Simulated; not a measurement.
Input

```
crystal:
  lattice:
    - [-2.78899953, 2.78899953, 9.42871422]
    - [2.78899953, -2.78899953, 9.42871422]
    - [2.78899953, 2.78899953, -9.42871422]
  atoms:
    - { symbol: K, position: [0.64391956, 0.64391956, 0.0] }
    - { symbol: K, position: [0.35608044, 0.35608044, 0.0] }
    - { symbol: Zn, position: [0.0, 0.0, 0.0] }
    - { symbol: I, position: [0.0, 0.5, 0.5] }
    - { symbol: I, position: [0.5, 0.0, 0.5] }
    - { symbol: I, position: [0.85194696, 0.85194696, 0.0] }
    - { symbol: I, position: [0.14805304, 0.14805304, 0.0] }
kpoints:
  mp_grid: { grid: [6, 6, 6] }
hamiltonian:
  xc: pbesol
scf:
  occupations: { method: fermi_dirac, width: 0.03 }
relax:
  f_tol: 0.01
  cell: {}
  max_steps: 120
output:
  write_density: true
  write_potential: true
  elf: true
  volumetric_format: npy
```

Run with:

```sh
dft run input.yaml --threads 4 --pin off --max-ram 4608MiB --backend cpu --events-out ev --progress --plain --runs-dir out
```

Below, planes, directions and counts refer to the conventional cell (a = 5.66 Å, b = 5.66 Å, c = 17.11 Å, α = 90.00°, β = 90.00°, γ = 90.00°).

The fields are those of the run's last geometry, not of the input's.

Space group I4/mmm; a cell that goes back to a database of computed crystals (as listed there, or changed since), not necessarily the ambient phase; started from the K2MgH4-139 prototype, which need not be the ambient phase.

Theory: DFT, PBEsol, plane waves, PAW.

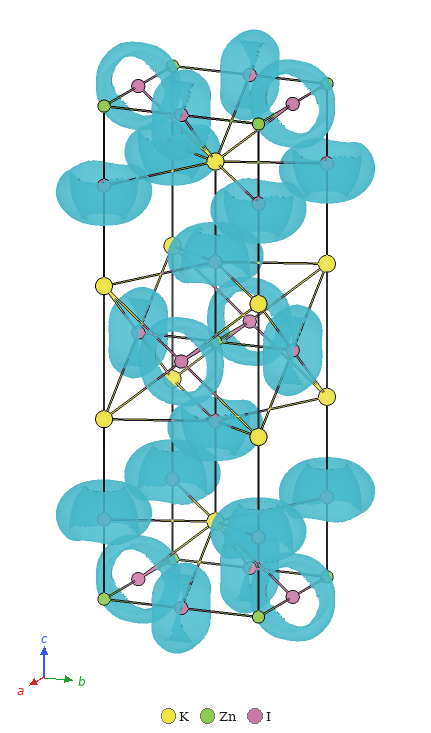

K$_{2}$ZnI$_{4}$. Isosurface of the ELF at 0.75 (cyan), seen slightly off an axis. Core shells and regions of very low density are left out. Sticks mark near contacts.

Core electrons are frozen (PAW), and the valence fields are smoothed inside the atomic spheres.

Where are the electrons localised?

Answer. At this value the surface marks out eight regions wrapped around I (the valence shell of each), counted in one cell of 14 atoms. Any copies at cell faces, edges or corners count once.

Values along some short contacts:
Zn–I (2.76 Å): the ELF is about 0.60 at the midpoint. K–I (3.48 Å): the ELF peaks at about 0.70 in the valence shell of I, 1.3 Å from its nucleus, and drops to about 0.05 between the two atoms (a largely ionic contact).

Timing: the PBEsol relaxation behind this (7 atoms in its input) needed 62 s (wall time) on 4 threads of Arm Neoverse V2, with a peak memory of 1 GiB. The host was shared, so the time is rough. The program was a development build.
